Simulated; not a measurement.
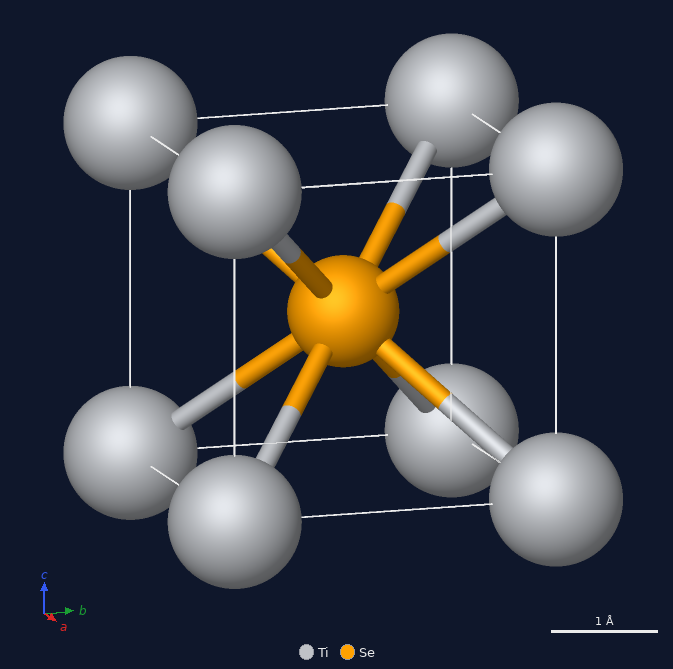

The crystal in a ball-and-stick representation, seen slightly off an axis. One conventional unit cell is framed, with atoms on its boundary repeated. Cell: a = 3.20 Å, b = 3.20 Å, c = 3.20 Å, α = 90.00°, β = 90.00°, γ = 90.00°.

The structure comes from a structure type filled with these elements by a generator (whether the compound takes this form wasn't checked). Earlier steps of the study may have refined or changed the cell and positions. It was run through an electronic-structure code as a DFT input.

Question: Summary of the structure:

Answer: Chemical formula TiSe. Space group: Pm-3m (No. 221). Lattice: primitive cubic. This arrangement goes by the name caesium chloride (CsCl, B2) type. With Z = 1, the cell contains 1 Ti, 1 Se. The coordination shell of Ti holds eight Se in a cubic arrangement at about 2.8 Å. The coordination shell of Se holds eight Ti in a cubic arrangement at about 2.8 Å. Some metal-metal contacts may not be counted. The bonds build a three-dimensional framework.

The numbers come from DFT PBE, scalar-relativistic, plane waves, PAW, using cutoff 420 eV, 18×18×18 k-mesh, Gaussian smearing of 0.1 eV, no spin polarisation.

Question: Does it come out as a metal, or with a gap?

Answer: No gap: in this calculation bands cross the Fermi level.

Question: How charged are the atoms, by the Bader scheme?

Answer: Ti +1.16 e; Se -1.16 e.

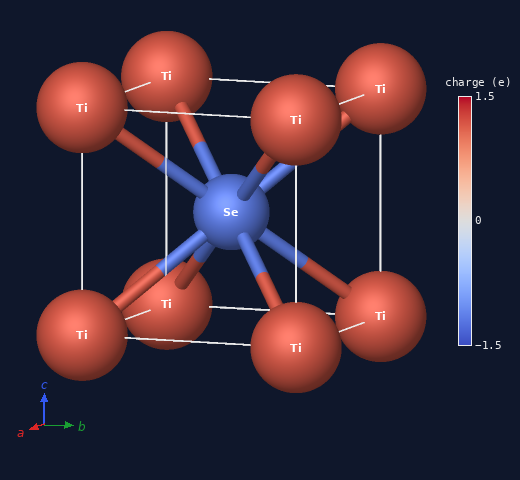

The atoms coloured by those charges. The run's cell of 2 atoms is drawn.

Question: Has the structure come to rest?

Answer: Yes. All forces vanish to within 0.01 eV/Å. The pressure is 0.0 GPa, close to zero.

Cost: the PBE single point behind this (2 atoms in its input) took 27 s (wall time) on one thread of Arm Neoverse V1, with a peak memory of 0.42 GiB. Command: `dft run input.yaml --threads 1 --pin off --max-ram 2048MiB --backend cpu --events-out ev --progress --plain --runs-dir out`. The host was shared, and the program was a development build.
